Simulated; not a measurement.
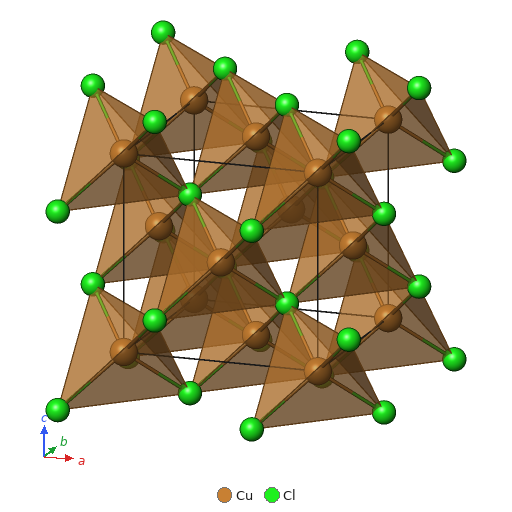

System: CuCl, space group F-43m (No. 216) (cell built by us, not taken from a database). The picture shows the conventional cell.

Input of the run:
```
crystal:
  lattice:
    - [0.0, 2.6572, 2.6572]
    - [2.6572, 0.0, 2.6572]
    - [2.6572, 2.6572, 0.0]
  atoms:
    - { symbol: Cu, position: [0.0, 0.0, 0.0] }
    - { symbol: Cl, position: [0.25, 0.25, 0.25] }
basis:
  ecutwfc: 500
kpoints:
  mp_grid: { grid: [10, 10, 10] }
hamiltonian:
  xc: r2scan
  dispersion: d3bj
scf:
  occupations: { method: fixed }
output:
  eigenvalues: true
phonons:
  method: dfpt
  dielectric: true
  rigid_motions: translations
  eigenvectors: true
```

Command:
```bash
dft run input.yaml --threads 1 --pin off --max-ram 2560MiB --backend cpu --events-out ev --progress --plain --runs-dir out
```

Computed with an electronic-structure code: optical phonons of an insulator on the approach to the zone centre along x, y and z with the field of polar modes, imaginary frequencies are negative; plane waves with PAW datasets. Level: r2SCAN with D3(BJ), no spin polarisation.

```json
{"setting": "wave cutoff", "value": "500 eV"}
{"setting": "k mesh", "value": "10×10×10"}
{"setting": "occupations", "value": "fixed"}
{"setting": "pressure", "value": "0.2 GPa"}
```

Predict the polar optical modes, transverse and longitudinal, approaching the zone centre along x.

The transverse (TO, twofold) lines lie at 169.9 and the longitudinal (LO) ones at 204.0 cm⁻¹, the same along x, y and z by the cubic symmetry.

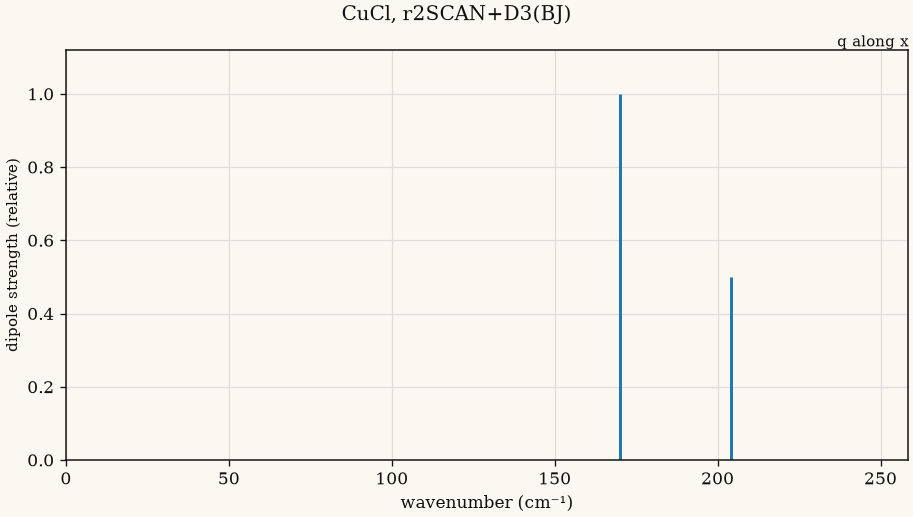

The spectrum is scaled to its strongest line.

Note: dispersion damping borrowed.

Run time: the r2SCAN+D3(BJ) phonon run behind this took 8.5 min of wall time on one thread of Arm Neoverse N1, with a peak memory of 1.4 GiB. The host was shared, so the time is rough. The program was a development build.
